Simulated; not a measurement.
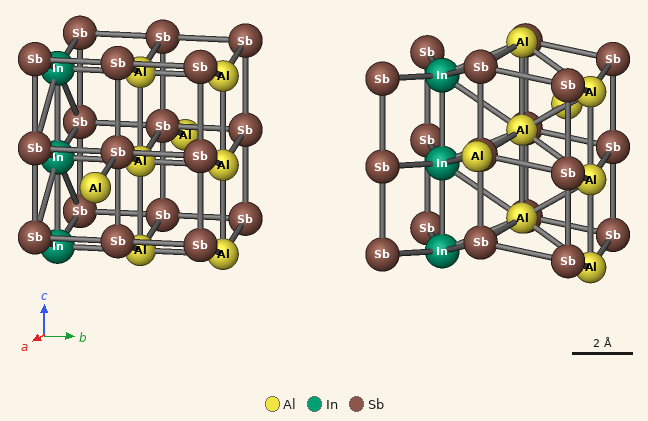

Two geometries of solid Al$_{3}$In$_{2}$Sb$_{5}$ (a generated structure, set up in Pmm2) (coarse preliminary run), drawn at one scale. One is the start of a relaxation, the other its converged end. Style: ball-and-stick. Shown: the atoms within 5.8 Å of the atom that moves most (axes of the cell of the calculation), slightly off an axis.

All numbers below come from DFT PBE, scalar-relativistic, plane waves, PAW. Settings: plane-wave cutoff 420 eV; k-point mesh 4 × 2 × 6; occupations gaussian; smearing width 0.1 eV; no spin polarisation; cell and atoms relaxed; force threshold 0.04 eV/Å; at most 70 steps.

### Which geometry has the lower energy?

The right one is the relaxed one. Over 14 accepted moves (15 points after the start) the energy falls by 192 meV per atom. The largest force component goes from 0.49 to 0.012 eV/Å. The pressure goes from 5.28 to 0.04 GPa. The SCF was repeated once at an unchanged geometry on a basis and grid sized afresh for the cell, which shifted the energy by 1.0 meV per atom at most. The largest moves relative to the cell, 1.42 Å, are those of Al atoms. By element the largest moves are Al 1.42 Å, In 1.22 Å, Sb 0.59 Å. Cell: a 5.595 → 5.588 Å (−0.1 %), b 14.536 → 16.065 Å (+10.5 %), c 3.054 → 3.013 Å (−1.3 %). Volume +8.9 %. Near-neighbour distances that change, for instance: Al–Al 4.216 → 2.794 Å, Al–In 4.216 → 3.304 Å, Sb–Sb 2.907 → 3.496 Å, In–Sb 3.615 → 4.126 Å. Among the angles between lasting bonds that change: Al–Al–In 180.0° → 122.2°, Al–In–In 90.0° → 114.3°, Al–In–In 90.0° → 65.7°. The space group stays Pmm2 (No. 25).

Timing: the PBE cell relaxation behind this (10 atoms in its input) took 18 min of wall time on one thread of Intel Xeon at 2.5 GHz (Skylake/Cascade Lake), with a peak memory of 0.69 GiB. The command was `dft run input.yaml --threads 1 --pin off --max-ram 2560MiB --backend cpu --events-out ev --progress --plain --runs-dir out`. The host was shared with other jobs. The program was a development build.
